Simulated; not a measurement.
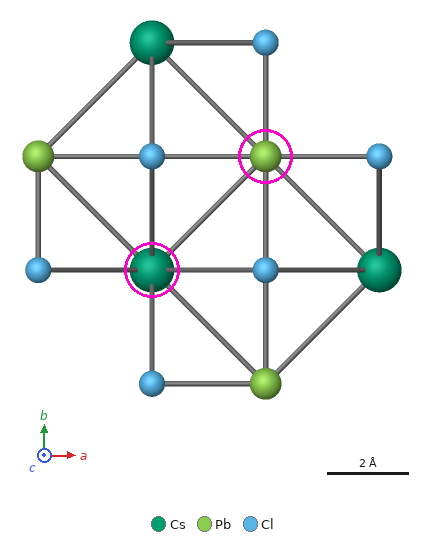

Perfect CsPbCl₃. Style: ball-and-stick. Shown: the atoms within 5.4 Å of one point, in a slice 5.0 Å thick across the line of sight, along the c axis.

Computed with DFT, PBEsol, PAW, plane waves. Set-up: plane-wave cutoff 420 eV; k-point mesh 1 × 1 × 1; mesh shifted by (0.25, 0.25, 0.25); no spin polarisation. Fermi-Dirac smearing of 0.01 eV. The axes drawn are those of the host's conventional cell.

A lead atom is replaced by caesium and a caesium atom is replaced by lead, the two sites 4.9 Å apart at the ringed places, in charge state 0. The supercell has 40 sites, and the atoms are relaxed at the host's cell.

### Predict the relaxed surroundings of the defect.

In the host the Pb atom has 6 Cl at 2.81 Å; the Cs atom ends with 6 Cl at 3.19 to 3.41 Å. In the host the Cs atom has 12 Cl at 3.97 Å; the Pb atom ends with 6 Cl at 2.73 to 3.21 Å. Of the host's atoms, a chlorine atom moves furthest from its site, by 1.64 Å. The Cs atom itself moves about 0.63 Å from where it was put, the exact value depending on how a shift of the host is counted. The Pb atom itself moves about 1.35 Å from where it was put, the exact value depending on how a shift of the host is counted.

The relaxed defect, seen from the same direction:

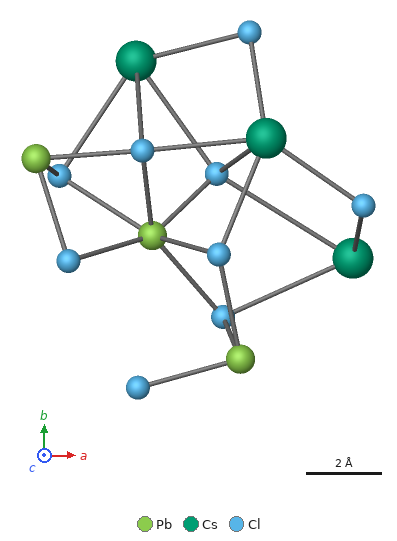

The PBEsol relaxation behind this (40 atoms in its input) took 4.5 min of wall time on 7 threads of Arm Neoverse V2. Launch command: `dft run in.yaml --threads 7 --pin off --max-ram 13300MiB --runs-dir r --events-out ev --progress --plain`. The machine was shared, so the time is rough. The program was a development build.
